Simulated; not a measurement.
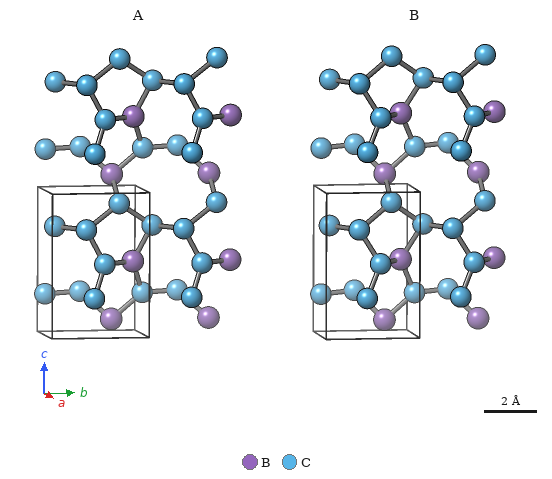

Two geometries of solid BC3 (a generated structure, set up in P1) (coarse preliminary run), drawn at one scale. One is the start of a relaxation, the other its converged end. A ball-and-stick model of the cell of the calculation, repeated 1 × 2 × 2 with one cell outlined, seen slightly off an axis.

Theory: DFT PBE, scalar-relativistic, plane waves, PAW. Set-up: plane-wave cutoff 420 eV; k-point mesh 6 × 6 × 4; occupations gaussian; smearing width 0.1 eV; no spin polarisation; cell and atoms relaxed; force threshold 0.04 eV/Å; at most 70 steps.

> Which geometry has the lower energy?

Structure A is the relaxed one. Over 14 accepted moves (18 points after the start) the energy falls by 7.3 meV per atom. Largest force component: 0.21 eV/Å at the start, 0.0084 eV/Å at the end. The pressure goes from 2.14 to −0.03 GPa. The line search rejected the trial steps at points 12, 15 of the run, counted from 0. At 2 points the geometry stayed and the basis and grid were re-selected for the new cell (energy shift of 0.9 meV per atom at most each time). A B atom moves most relative to the cell: 0.23 Å roughly along [2 1 0]. Largest moves by element: B 0.23 Å, C 0.18 Å. Cell: a 2.668 → 2.665 Å (−0.1 %), b 3.617 → 3.761 Å (+4.0 %), c 5.695 → 5.645 Å (−0.9 %), α 89.0° → 88.9°, β 89.4° → 88.5°, γ 79.6° → 77.1°. Volume +2.0 %. Among the contacts that change: B–C 1.792 → 2.258 Å, B–C 1.640 → 1.593 Å, B–C 1.559 → 1.514 Å, C–C 1.553 → 1.516 Å. Bond angles that change, for instance: B–C–C 101.4° → 109.0°, C–B–C 102.3° → 109.5°, C–C–C 118.9° → 112.4°. The space group stays P1 (No. 1). The run took 3.6 min on 1 thread of Arm Neoverse V1 (shared host), peak memory 0.38 GiB.

Limits of the set-up: the k-point mesh may be coarse for a cell with partly filled bands.
